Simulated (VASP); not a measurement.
Band-structure calculation, with input and output: ScAlN2

ScAlN2 (P3m1, 4 atoms in the cell), computed with DFT, PBEsol, plane waves, PAW (VASP 6.6.1).

The structure was built on a prototype by a generator; it need not be a known phase. The geometry comes from this level: r2SCAN.

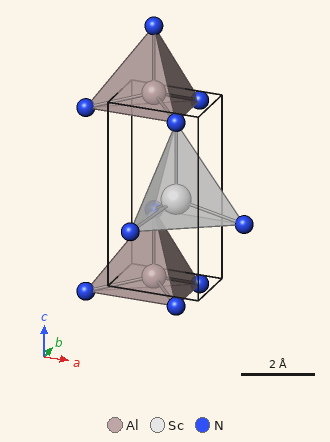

*The structure as given in the input (polyhedral view of the cell of the calculation, seen slightly off an axis; polyhedra are completed across the faces of the cell).*

### Key numbers

| quantity | value |
| --- | --- |
| outcome | converged |
| space group (tolerance 0.01 Å) | P3m1 (156) |
| electrons treated | 24 |
| free energy | −33.9611 eV |
| Fermi energy | 4.127 eV |
| band gap | 3.14 eV |
| pressure | −0.86 GPa |
| largest force (length of the vector) | 0.152 eV/Å |
| hardware | 1 CPU thread, shared host |
| wall time | 2.1 min |
| peak memory | 0.31 GiB |

### INCAR
```
ENCUT = 520.000000
SIGMA = 0.010000
EDIFF = 1.00e-07
GGA = PS
PREC = Accurate
IBRION = -1
ISIF = 2
ISMEAR = 0
NBANDS = 20
NELM = 120
NSW = 0
LASPH = .TRUE.
LCHARG = .TRUE.
LELF = .TRUE.
LWAVE = .FALSE.
LREAL = .FALSE.
```

### KPOINTS
```
KPOINTS created by Atomic Simulation Environment
0
Gamma
12 12 6
0 0 0
```

### KPOINTS_OPT
```
special points
6
Reciprocal
0.0000000000 0.0000000000 0.0000000000 1
0.5000000000 0.0000000000 0.0000000000 1
0.3333333333 0.3333333333 0.0000000000 1
0.0000000000 0.0000000000 0.5000000000 1
0.5000000000 0.0000000000 0.5000000000 1
0.3333333333 0.3333333333 0.5000000000 1
```

### POSCAR
```
Al Sc N
 1.0000000000000000
     3.3222976033129403    0.0000000000287195    0.0000000000000000
    -1.6611488016813416    2.8771941233868019    0.0000000000000000
     0.0000000000000000    0.0000000000000000    5.1666431348404078
 Al  Sc  N
   1   1   2
Cartesian
 -0.0000000000165811  1.9181294156007747 -0.0051965539837872
  1.6611488016481792  0.9590647078147471  2.5094370649767992
 -0.0000000000165811  1.9181294156007747  1.8706353805453531
  1.6611488016481792  0.9590647078147471  4.6667495944323489
```

Launch command:
```bash
mpirun -np 1 vasp_std
```

### OSZICAR
```
N       E                     dE             d eps       ncg     rms          rms(c)
DAV:   1     0.247340975880E+03    0.24734E+03   -0.12043E+04  4000   0.122E+03
DAV:   2    -0.127010338885E+02   -0.26004E+03   -0.25173E+03  4156   0.380E+02
DAV:   3    -0.403239323287E+02   -0.27623E+02   -0.26806E+02  5920   0.119E+02
DAV:   4    -0.411376470935E+02   -0.81371E+00   -0.81172E+00  6064   0.225E+01
DAV:   5    -0.411473732322E+02   -0.97261E-02   -0.97235E-02  4996   0.216E+00    0.190E+01
DAV:   6    -0.340865390773E+02    0.70608E+01   -0.32124E+01  6516   0.475E+01    0.760E+00
DAV:   7    -0.340258577805E+02    0.60681E-01   -0.16488E+00  5908   0.118E+01    0.537E+00
DAV:   8    -0.339669507457E+02    0.58907E-01   -0.24023E-01  6384   0.538E+00    0.767E-01
DAV:   9    -0.339619845408E+02    0.49662E-02   -0.12123E-02  6352   0.135E+00    0.468E-01
DAV:  10    -0.339613551058E+02    0.62943E-03   -0.11798E-02  6400   0.108E+00    0.174E-01
DAV:  11    -0.339611208109E+02    0.23429E-03   -0.13812E-03  5904   0.285E-01    0.464E-02
DAV:  12    -0.339611225716E+02   -0.17607E-05   -0.89082E-05  6432   0.100E-01    0.105E-02
DAV:  13    -0.339611229283E+02   -0.35677E-06   -0.58974E-06  6252   0.227E-02    0.577E-03
DAV:  14    -0.339611229238E+02    0.45379E-08   -0.61765E-07  4932   0.670E-03
   1 F= -.33961123E+02 E0= -.33961123E+02  d E =-.703192E-15
       N       E                     dE             ncg
DAV:   1     0.392149849415E+04   -0.37187E+04      240
DAV:   2     0.247011834893E+04   -0.14514E+04      240
DAV:   3     0.232803464572E+04   -0.14208E+03      336
DAV:   4     0.232193543865E+04   -0.60992E+01      340
DAV:   5     0.232182553356E+04   -0.10991E+00      316
DAV:   6     0.232182094276E+04   -0.45908E-02      356
DAV:   7     0.232182064254E+04   -0.30022E-03      340
DAV:   8     0.232182064075E+04   -0.17893E-05      308
DAV:   9     0.232182064070E+04   -0.48568E-07      228
```

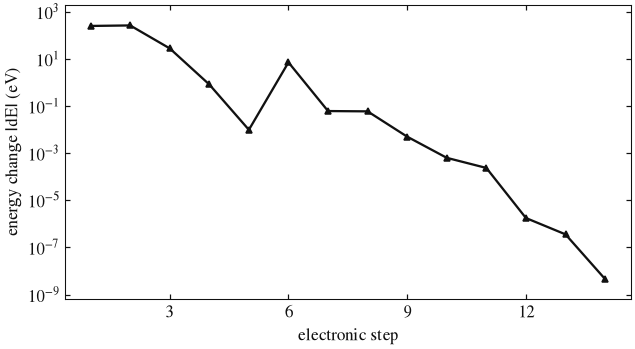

*Convergence of the self-consistent field: energy change |dE| against the electronic step.*

It takes 14 electronic steps. The density is held fixed in the first few steps, and dE rises again when its update begins.

### Parts of OUTCAR
```
k-points           NKPTS =    100   k-points in BZ     NKDIM =    100   number of bands    NBANDS=     20

   NELECT =      24.0000    total number of electrons

   dimension x,y,z NGX =    28 NGY =   28 NGZ =   40
   dimension x,y,z NGXF=    56 NGYF=   56 NGZF=   80

  energy-cutoff  :      520.00
  volume of cell :       49.39
      direct lattice vectors                 reciprocal lattice vectors
     3.322297603  0.000000000  0.000000000     0.300996515  0.173780419  0.000000000
    -1.661148802  2.877194123  0.000000000    -0.000000000  0.347560838  0.000000000
     0.000000000  0.000000000  5.166643135     0.000000000  0.000000000  0.193549269

 k-points in reciprocal lattice and weights: KPOINTS created by Atomic Simulation Env
   0.00000000  0.00000000  0.00000000       0.001
   0.08333333 -0.00000000  0.00000000       0.007
   0.16666667 -0.00000000  0.00000000       0.007
   0.25000000 -0.00000000  0.00000000       0.007
   0.33333333 -0.00000000  0.00000000       0.007
   0.41666667 -0.00000000  0.00000000       0.007
   0.50000000 -0.00000000  0.00000000       0.003
   0.08333333  0.08333333  0.00000000       0.007
   0.16666667  0.08333333  0.00000000       0.014
   0.25000000  0.08333333  0.00000000       0.014
   0.33333333  0.08333333  0.00000000       0.014
   0.41666667  0.08333333  0.00000000       0.014
   0.16666667  0.16666667  0.00000000       0.007
   0.25000000  0.16666667  0.00000000       0.014
   0.33333333  0.16666667  0.00000000       0.014
   0.41666667  0.16666667  0.00000000       0.007
   0.25000000  0.25000000  0.00000000       0.007
   0.33333333  0.25000000  0.00000000       0.014
   0.33333333  0.33333333  0.00000000       0.002
   0.00000000  0.00000000  0.16666667       0.002
   0.08333333 -0.00000000  0.16666667       0.007
   0.00000000  0.08333333  0.16666667       0.007
   0.16666667 -0.00000000  0.16666667       0.007
   0.00000000  0.16666667  0.16666667       0.007
   0.25000000 -0.00000000  0.16666667       0.007
   0.00000000  0.25000000  0.16666667       0.007
   0.33333333 -0.00000000  0.16666667       0.007
   0.00000000  0.33333333  0.16666667       0.007
   0.41666667 -0.00000000  0.16666667       0.007
   0.00000000  0.41666667  0.16666667       0.007
   0.50000000 -0.00000000  0.16666667       0.007
   0.08333333  0.08333333  0.16666667       0.014
   0.16666667  0.08333333  0.16666667       0.014
  -0.08333333  0.25000000  0.16666667       0.014
   0.25000000  0.08333333  0.16666667       0.014
  -0.08333333  0.33333333  0.16666667       0.014
   0.33333333  0.08333333  0.16666667       0.014
  -0.08333333  0.41666667  0.16666667       0.014
   0.41666667  0.08333333  0.16666667       0.014
  -0.08333333  0.50000000  0.16666667       0.014
   0.16666667  0.16666667  0.16666667       0.014
   0.25000000  0.16666667  0.16666667       0.014
  -0.16666667  0.41666667  0.16666667       0.014
   0.33333333  0.16666667  0.16666667       0.014
  -0.16666667  0.50000000  0.16666667       0.014
   0.41666667  0.16666667  0.16666667       0.014
   0.25000000  0.25000000  0.16666667       0.014
   0.33333333  0.25000000  0.16666667       0.014
  -0.25000000 -0.41666667  0.16666667       0.014
   0.33333333  0.33333333  0.16666667       0.005
   0.00000000  0.00000000  0.33333333       0.002
   0.08333333 -0.00000000  0.33333333       0.007
   0.00000000  0.08333333  0.33333333       0.007
   0.16666667 -0.00000000  0.33333333       0.007
   0.00000000  0.16666667  0.33333333       0.007
   0.25000000 -0.00000000  0.33333333       0.007
   0.00000000  0.25000000  0.33333333       0.007
   0.33333333 -0.00000000  0.33333333       0.007
   0.00000000  0.33333333  0.33333333       0.007
   0.41666667 -0.00000000  0.33333333       0.007
   0.00000000  0.41666667  0.33333333       0.007
   0.50000000 -0.00000000  0.33333333       0.007
   0.08333333  0.08333333  0.33333333       0.014
   0.16666667  0.08333333  0.33333333       0.014
  -0.08333333  0.25000000  0.33333333       0.014
   0.25000000  0.08333333  0.33333333       0.014
  -0.08333333  0.33333333  0.33333333       0.014
   0.33333333  0.08333333  0.33333333       0.014
  -0.08333333  0.41666667  0.33333333       0.014
   0.41666667  0.08333333  0.33333333       0.014
  -0.08333333  0.50000000  0.33333333       0.014
   0.16666667  0.16666667  0.33333333       0.014
   0.25000000  0.16666667  0.33333333       0.014
  -0.16666667  0.41666667  0.33333333       0.014
   0.33333333  0.16666667  0.33333333       0.014
  -0.16666667  0.50000000  0.33333333       0.014
   0.41666667  0.16666667  0.33333333       0.014
   0.25000000  0.25000000  0.33333333       0.014
   0.33333333  0.25000000  0.33333333       0.014
  -0.25000000 -0.41666667  0.33333333       0.014
   0.33333333  0.33333333  0.33333333       0.005
   0.00000000  0.00000000  0.50000000       0.001
   0.08333333 -0.00000000  0.50000000       0.007
   0.16666667 -0.00000000  0.50000000       0.007
   0.25000000 -0.00000000  0.50000000       0.007
   0.33333333 -0.00000000  0.50000000       0.007
   0.41666667 -0.00000000  0.50000000       0.007
   0.50000000 -0.00000000  0.50000000       0.003
   0.08333333  0.08333333  0.50000000       0.007
   0.16666667  0.08333333  0.50000000       0.014
   0.25000000  0.08333333  0.50000000       0.014
   0.33333333  0.08333333  0.50000000       0.014
   0.41666667  0.08333333  0.50000000       0.014
   0.16666667  0.16666667  0.50000000       0.007
   0.25000000  0.16666667  0.50000000       0.014
   0.33333333  0.16666667  0.50000000       0.014
   0.41666667  0.16666667  0.50000000       0.007
   0.25000000  0.25000000  0.50000000       0.007
   0.33333333  0.25000000  0.50000000       0.014
   0.33333333  0.33333333  0.50000000       0.002

 E-fermi :   4.1272

 k-point     1 :       0.0000    0.0000    0.0000
  band No.  band energies     occupation
      1     -42.4777      2.00000
      2     -21.3605      2.00000
      3     -21.1508      2.00000
      4     -21.1508      2.00000
      5      -9.5882      2.00000
      6      -7.7062      2.00000
      7       0.1579      2.00000
      8       2.5727      2.00000
      9       2.5727      2.00000
     10       3.4609      2.00000
     11       3.4609      2.00000
     12       3.7475      2.00000
     13       7.2815      0.00000
     14       9.0777      0.00000
     15       9.0777      0.00000
     16      10.7525      0.00000
     17      11.9348      0.00000
     18      12.5304      0.00000
     19      12.5304      0.00000
     20      14.0587      0.00000

 k-point     2 :       0.0833   -0.0000    0.0000
  band No.  band energies     occupation
      1     -42.4746      2.00000
      2     -21.3573      2.00000
      3     -21.1814      2.00000
      4     -21.1572      2.00000
      5      -9.5156      2.00000
      6      -7.6746      2.00000
      7       0.2349      2.00000
      8       2.4647      2.00000
      9       2.6193      2.00000
     10       3.0631      2.00000
     11       3.4145      2.00000
     12       3.7651      2.00000
     13       7.7022      0.00000
     14       8.9291      0.00000
     15       9.0447      0.00000
     16      10.6301      0.00000
     17      12.1401      0.00000
     18      12.4298      0.00000
     19      12.5400      0.00000
     20      13.8047      0.00000

 k-point     3 :       0.1667   -0.0000    0.0000
  band No.  band energies     occupation
      1     -42.4663      2.00000
      2     -21.3525      2.00000
      3     -21.2597      2.00000
      4     -21.1744      2.00000
      5      -9.3089      2.00000
      6      -7.5940      2.00000
      7       0.4479      2.00000
      8       2.0334      2.00000
      9       2.4152      2.00000
     10       2.7263      2.00000
     11       3.3133      2.00000
     12       3.7856      2.00000
     13       8.4689      0.00000
     14       8.6702      0.00000
     15       8.9907      0.00000
     16      10.3130      0.00000
     17      11.9855      0.00000
     18      12.5128      0.00000
     19      12.7343      0.00000
     20      13.5366      0.00000

 k-point     4 :       0.2500   -0.0000    0.0000
  band No.  band energies     occupation
      1     -42.4549      2.00000
      2     -21.4004      2.00000
      3     -21.3097      2.00000
      4     -21.1980      2.00000
      5      -9.0011      2.00000
      6      -7.5016      2.00000
      7       0.6915      2.00000
      8       1.2051      2.00000
      9       2.1805      2.00000
     10       2.7763      2.00000
     11       3.2802      2.00000
     12       3.7824      2.00000
     13       8.1059      0.00000
     14       9.0095      0.00000
     15       9.3468      0.00000
     16      10.0079      0.00000
     17      11.5816      0.00000
     18      12.3417      0.00000
     19      12.5391      0.00000
     20      14.3348      0.00000

 k-point     5 :       0.3333   -0.0000    0.0000
  band No.  band energies     occupation
      1     -42.4434      2.00000
      2     -21.5032      2.00000
      3     -21.3018      2.00000
      4     -21.2214      2.00000
      5      -8.6481      2.00000
      6      -7.4414      2.00000
      7       0.2350      2.00000
      8       1.1375      2.00000
      9       2.1189      2.00000
     10       2.6975      2.00000
     11       3.3808      2.00000
     12       3.7658      2.00000
     13       7.7781      0.00000
     14       9.1716      0.00000
     15       9.4510      0.00000
     16       9.8623      0.00000
     17      11.1123      0.00000
     18      11.9808      0.00000
     19      12.5713      0.00000
     20      14.5896      0.00000

 [... the levels of 94 k-points are left out ...]

 k-point   100 :       0.3333    0.3333    0.5000
  band No.  band energies     occupation
      1     -42.4262      2.00000
      2     -21.5356      2.00000
      3     -21.3903      2.00000
      4     -21.2851      2.00000
      5      -7.8212      2.00000
      6      -7.4807      2.00000
      7      -0.3668      2.00000
      8       0.3847      2.00000
      9       1.8923      2.00000
     10       2.8183      2.00000
     11       3.2507      2.00000
     12       4.0786      2.00000
     13       7.2155      0.00000
     14       8.6065      0.00000
     15       9.8255      0.00000
     16      10.9071      0.00000
     17      11.6623      0.00000
     18      11.7505      0.00000
     19      12.6727      0.00000
     20      14.8858      0.00000

  Total       -0.2485583     -0.2485583     -0.2990332      0.0000000      0.0000000      0.0000000
  in kB       -8.0634822     -8.0634822     -9.7009394      0.0000000      0.0000000      0.0000000
  external PRESSURE =      -8.6093013 kB  Pullay stress =       0.0000000 kB

 POSITION                                       TOTAL-FORCE (eV/Angst)
 -----------------------------------------------------------------------------------
     -0.00000      1.91813      5.16145         0.000000     -0.000000     -0.141565
      1.66115      0.95906      2.50944        -0.000000     -0.000000      0.037981
     -0.00000      1.91813      1.87064         0.000000     -0.000000      0.152086
      1.66115      0.95906      4.66675        -0.000000      0.000000     -0.048502
 -----------------------------------------------------------------------------------
    total drift:                                0.000000      0.000000     -0.000305

  FREE ENERGIE OF THE ION-ELECTRON SYSTEM (eV)
  ---------------------------------------------------
  free  energy   TOTEN  =       -33.9611229238 eV

  energy  without entropy=      -33.9611229238  energy(sigma->0) =      -33.96112292
```

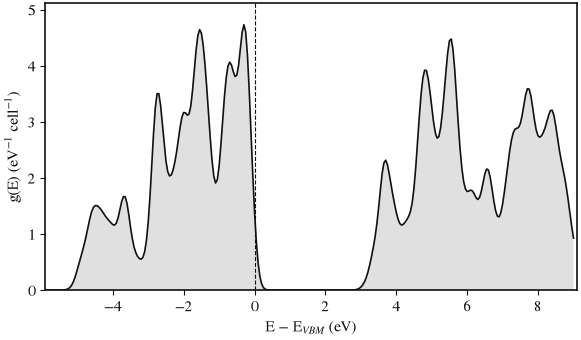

*Density of states (the curve is built from the levels of the k mesh with Gaussians 0.3 eV wide, which also blur the band edges), with energies from the valence-band top.*

There is a gap of 3.14 eV on the k-point mesh. Small ripples come from the finite k-point mesh.

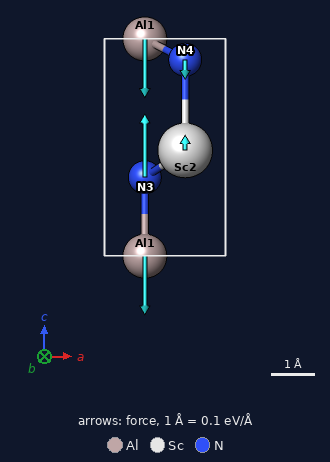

*Forces on the atoms as teal arrows (ball-and-stick view of the cell of the calculation, along the b axis; atoms are numbered from 1 in the order of the input).*

The largest act on N3 (0.15 eV/Å); Al1 (0.14 eV/Å); N4 (0.05 eV/Å). The geometry is not a stationary point of this energy.

Hardware: one MPI rank of Intel Xeon Platinum 8488C. The machine was shared with other jobs.
